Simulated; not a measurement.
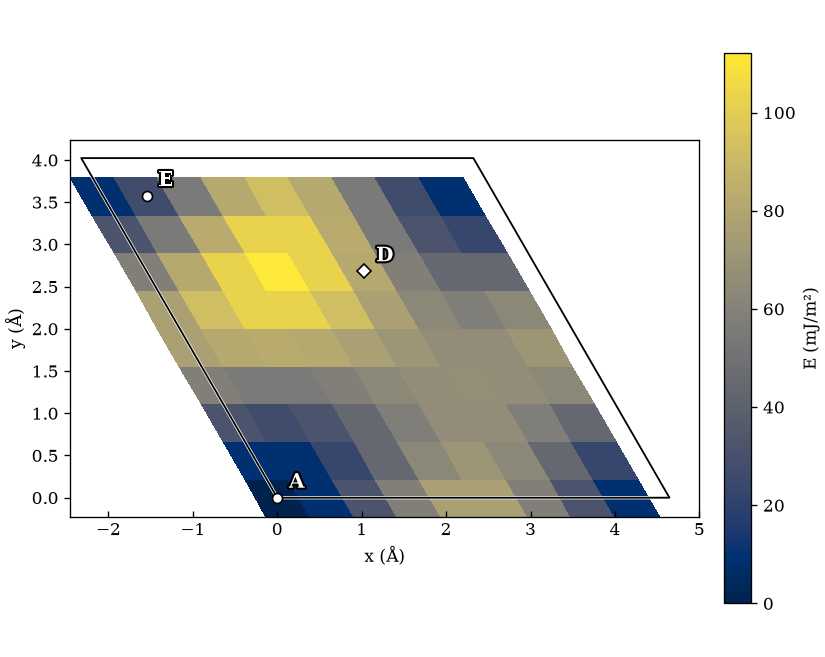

A bilayer of two InSb sheets of the honeycomb type (4 atoms in the cell). 
- The upper layer of a bilayer is slid over the lower one; relaxed at each slide: nothing; the origin of the map has Sb4 above In1; the distance between the facing planes is held at 4.00 Å.
- Places are given modulo a cell vector. The map is drawn in real space over the plane of the slide.
- Grid: 9 × 9 points; 19 points were computed and 62 follow by symmetry.
- Energies: mJ/m², counted from the lowest grid point.
- At a held distance the lowest stacking need not be the one that binds best once the distance relaxes.
- The calculation used an electronic-structure code, DFT PBE+D3(BJ), scalar-relativistic, plane waves, PAW. Settings: cutoff 420 eV, k-mesh 6×6×1, gaussian smearing 0.05 eV, no spin polarisation.

The picture shows one coloured cell a grid point, the outline of one cell of the plane, lettered points.

Q: Is D the lowest point of the computed grid?

A: No. D lies 81 mJ/m² above the lowest grid point, which is at (0/9, 0/9) of the cell vectors.

Q: Rank the lettered points by energy, lowest first.

A: A (0 mJ/m²), E (27 mJ/m²), D (81 mJ/m²).

PAW datasets: the set soft_1.

Time and hardware: the run behind this (4 atoms in its input) took 98 s on one thread of AMD EPYC 9R45 (Zen 5). The command was `dft run input.yaml --threads 1 --pin off --max-ram 3072MiB --backend cpu --events-out ev --progress --plain --runs-dir out`. The host was shared, and the program was a development build.
